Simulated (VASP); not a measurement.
System: SiC, space group F-43m (No. 216), 2 atoms in the cell, zincblende type.

```xyz
2
Lattice="0.0000 2.1781 2.1781 2.1781 0.0000 2.1781 2.1781 2.1781 0.0000" Properties=species:S:1:pos:R:3 pbc="T T T"
Si    0.0000    0.0000    0.0000
C     1.0890    1.0890    1.0890
```

VASP; G0W0 on PBE, plane waves, PAW, 6×6×6 k mesh, 500 eV cutoff.

What do the quasiparticle corrections do to the gap?

The gap on the mesh goes from 1.35 eV in PBE to 2.11 eV, an opening of 0.76 eV. The valence top moves by −0.49 eV and the conduction bottom by +0.27 eV. A rigid shift does only roughly: within 3 eV of the edges the corrections spread by 0.2 eV among the filled and 0.2 eV among the empty levels.

These values hold for 61 empty bands and a screening cutoff of 120 eV on this mesh, not for the basis limit.

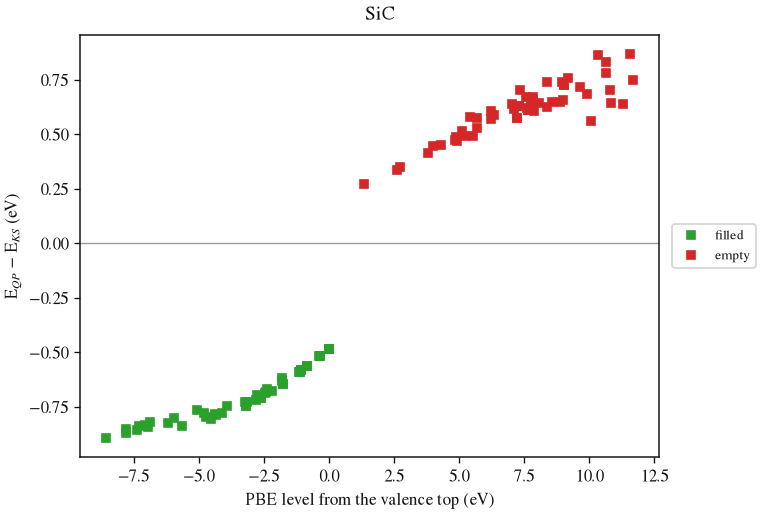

Quasiparticle corrections against the Kohn-Sham levels, at the k points for which they were computed.
